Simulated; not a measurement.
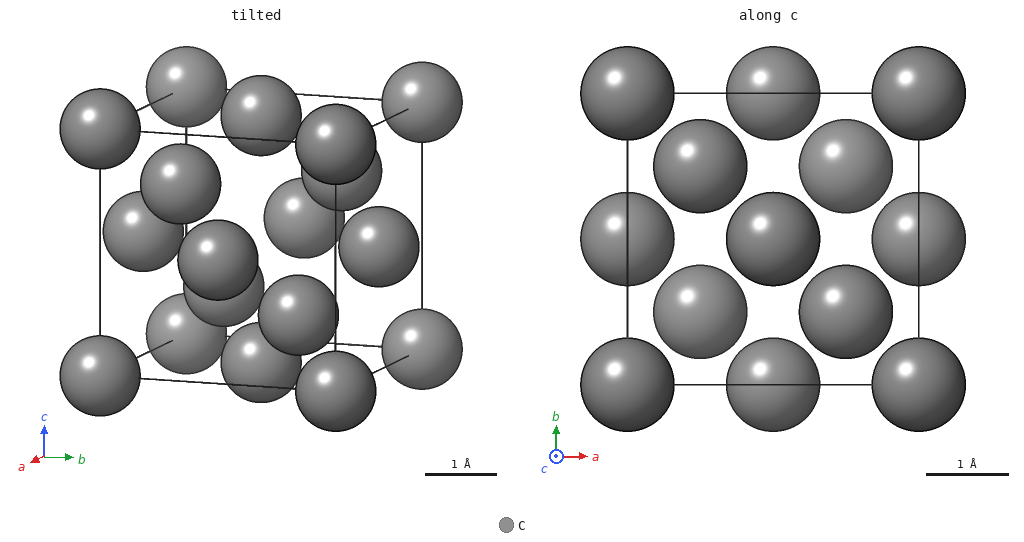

This spheres-only model is shown slightly off an axis and along the c axis. The frame is the conventional unit cell; atoms at its boundary are shown with their periodic copies.

C, diamond, space group Fd-3m (No. 227), a = 3.560 Å, b = 3.560 Å, c = 3.560 Å, α = 90.00°, β = 90.00°, γ = 90.00°. The cell started as a structure type filled with this element by a generator (whether the element takes this form wasn't checked). Earlier steps of the study may have refined or changed the cell and positions. It went into a calculation with the program.

This one geometry was computed with an electronic-structure code (DFT, plane waves, PAW) at three levels of theory: HSE06, r2SCAN and PBE. It was relaxed beforehand with r2SCAN.

Which level gives the highest pressure at this volume, and what does that say about its equilibrium volume?

Highest: PBE (4.2 GPa), which points to the largest equilibrium volume. Lowest, with the smallest volume: HSE06 (-5.8 GPa). Levels within 0.5 GPa of each other can't be told apart.

How does the band gap change with the level of theory?

PBE: a gap of 4.15 eV, indirect; r2SCAN: a gap of 4.36 eV, indirect; HSE06: a gap of 5.30 eV, indirect.

Collect the results in a table.

| level | cutoff (eV) | k-mesh of the run's cell | gap (eV) | pressure (GPa) |
| --- | --- | --- | --- | --- |
| HSE06 | 420 | 8×8×8 | 5.30 | -5.8 |
| r2SCAN | 500 | 12×12×12 | 4.36 | 0.0 |
| PBE | 420 | 12×12×12 | 4.15 | 4.2 |

Gaps are taken on the k-mesh or band path of each run.

Wall-clock times with 2 atoms in the input: PBE single point, 0.42 s on 2 threads; r2SCAN single point, 0.76 s on 2 threads; HSE06 single point, 11 s on one NVIDIA H100 GPU, with 2 threads. They ran on 2 threads of AMD EPYC 7R13 (Zen 3), plus one NVIDIA H100 GPU for one of the runs. Each time covers all that its run computed. The hosts were shared, so the times are rough. The program was a development build.
